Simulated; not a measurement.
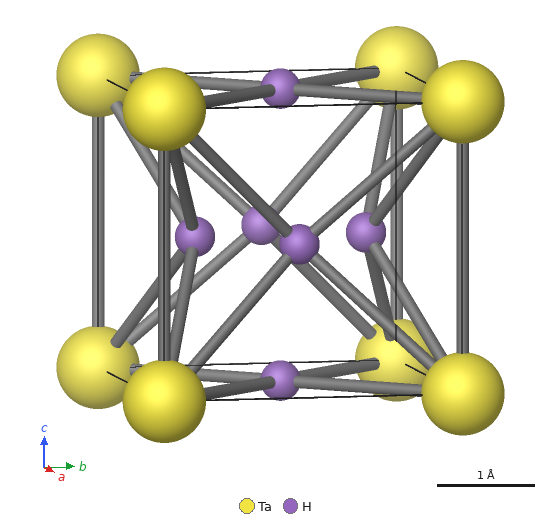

View slightly off an axis, drawn as a ball-and-stick model. Atoms at the boundary of the conventional unit cell (the box) are drawn once for each face, edge or corner they touch. Cell: a = 3.17 Å, b = 3.17 Å, c = 3.05 Å, α = 90.00°, β = 90.00°, γ = 90.00°.

The model was built from a random cell made by a generator, so it need not be a real form of the compound. Earlier steps of the study may have refined or changed the cell and positions. It was run through an electronic-structure code as a DFT input.

### What can be read from this drawing?

Chemical formula TaH5. The structure has P4/mmm (No. 123) symmetry and a primitive tetragonal lattice. Cell content: 1 Ta, 5 H, that is 1 formula unit. Counting atoms within bonding range gives coordination numbers of Ta 22 and H 4. Some metal-metal contacts may not be counted.

Method used: unnamed code, DFT PBE, scalar-relativistic, plane waves, PAW. It ran with plane waves up to 420 eV, the zone sampled with 12×12×12 points, Gaussian smearing of 0.1 eV, no spin polarisation.

### What is the band gap, if any?

No gap: in this calculation bands cross the Fermi level.

### What does a Bader analysis give?

Ta +1.23 e; H -0.35 to -0.22 e.

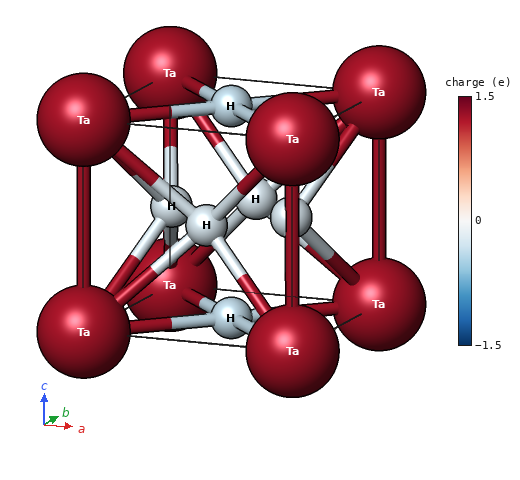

The atoms coloured by those charges. The run's cell of 6 atoms is drawn.

### Is the structure relaxed at this level of theory?

Yes. All forces vanish to within 0.01 eV/Å. The pressure is 0.0 GPa, close to zero.

Time and hardware: the PBE single point behind this (6 atoms in its input) took 36 s of wall time on one thread of Arm Neoverse V2, with a peak memory of 0.38 GiB. Command: `dft run input.yaml --threads 1 --pin off --max-ram 2560MiB --backend cpu --events-out ev --progress --plain --runs-dir out`. The host was shared with other jobs. The program was a development build.
